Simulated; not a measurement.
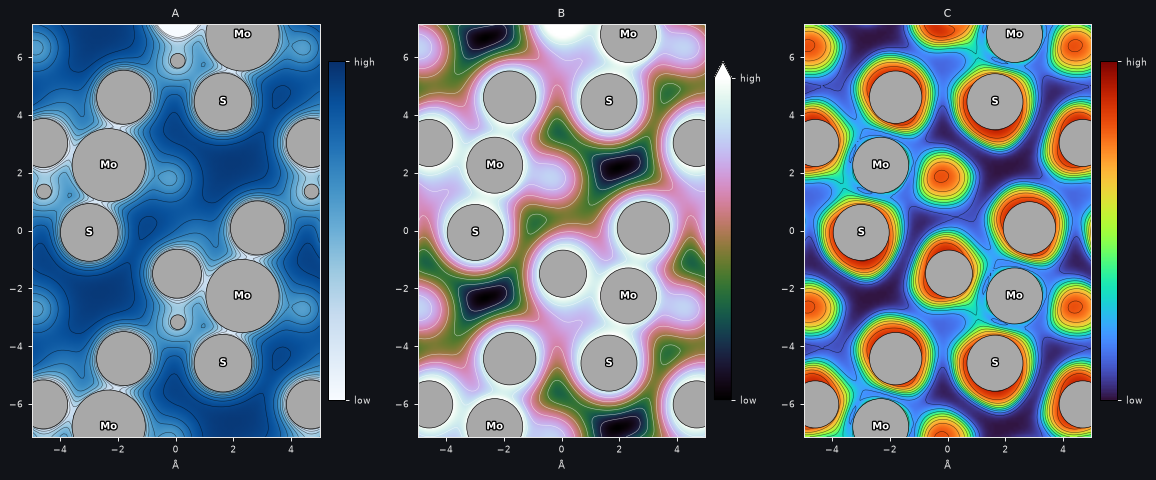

Mo3S4: 3 fields on the (101) plane of the conventional cell, with unlabelled colour scales. Grey discs cover the atomic cores.

Space group R-3; computed without spin polarisation.

Computed with DFT, PBE, plane-wave PAW, default files, scalar-relativistic, frozen cores.

Input

```
crystal:
  lattice:
    - [4.6304636543, 2.6733994373, 3.6506883821]
    - [-4.6304636543, 2.6733994373, 3.6506883821]
    - [0.0, -5.3467988746, 3.6506883821]
  atoms:
    - { symbol: Mo, position: [0.2119459901, 0.4054849898, 0.5509156288] }
    - { symbol: Mo, position: [0.5509156288, 0.2119459901, 0.4054849898] }
    - { symbol: Mo, position: [0.4054849898, 0.5509156288, 0.2119459901] }
    - { symbol: Mo, position: [0.7880540099, 0.5945150102, 0.4490843712] }
    - { symbol: Mo, position: [0.4490843712, 0.7880540099, 0.5945150102] }
    - { symbol: Mo, position: [0.5945150102, 0.4490843712, 0.7880540099] }
    - { symbol: S, position: [0.219355624, 0.219355624, 0.219355624] }
    - { symbol: S, position: [0.780644376, 0.780644376, 0.780644376] }
    - { symbol: S, position: [0.3872198, 0.1317742036, 0.7356728982] }
    - { symbol: S, position: [0.7356728982, 0.3872198, 0.1317742036] }
    - { symbol: S, position: [0.1317742036, 0.7356728982, 0.3872198] }
    - { symbol: S, position: [0.6127802, 0.8682257964, 0.2643271018] }
    - { symbol: S, position: [0.2643271018, 0.6127802, 0.8682257964] }
    - { symbol: S, position: [0.8682257964, 0.2643271018, 0.6127802] }
kpoints:
  mp_grid: { grid: [6, 6, 6] }
scf:
  occupations: { method: fermi_dirac, width: 0.05 }
hamiltonian:
  xc: pbe
  pseudopotentials: { kind: paw, frozen_core: stored }
output:
  forces: true
  stress: true
  populations: true
  efg: { quadrupole_moments_barn: { Mo: -0.022, S: -0.0694 } }
  write_density: true
  write_potential: true
  elf: true
  volumetric_format: npy
relax:
  f_tol: 0.02
  max_steps: 60
```

Run with:

```sh
dft run input.yaml --threads 4 --pin off --max-ram 8192MiB --backend cpu --events-out ev --progress --plain --runs-dir out
```

Below, planes, directions and counts refer to the conventional cell (a = 9.26 Å, b = 9.26 Å, c = 10.95 Å, α = 90.00°, β = 90.00°, γ = 120.00°).

The fields are those of the relaxed geometry.

**Match the panels to the quantities (electron localisation function, electrostatic potential energy of an electron and valence pseudo-density).**

Panel A: electrostatic potential energy of an electron (low next to the atoms, rising into the space between them). Panel B: valence pseudo-density. Panel C: electron localisation function. From the grid: Mo–S (2.42 Å): ρ is about 0.55 e/Å³ halfway; the ELF peaks at about 0.80 in the valence shell of S, 0.8 Å from its nucleus, and is about 0.35 at the midpoint.

The run behind this (14 atoms in its input) took 64 s (wall time) on 4 threads of Intel Xeon Platinum 8259CL (Skylake/Cascade Lake), with a peak memory of 1.3 GiB. The host was shared, so the time is rough. The program was a development build.
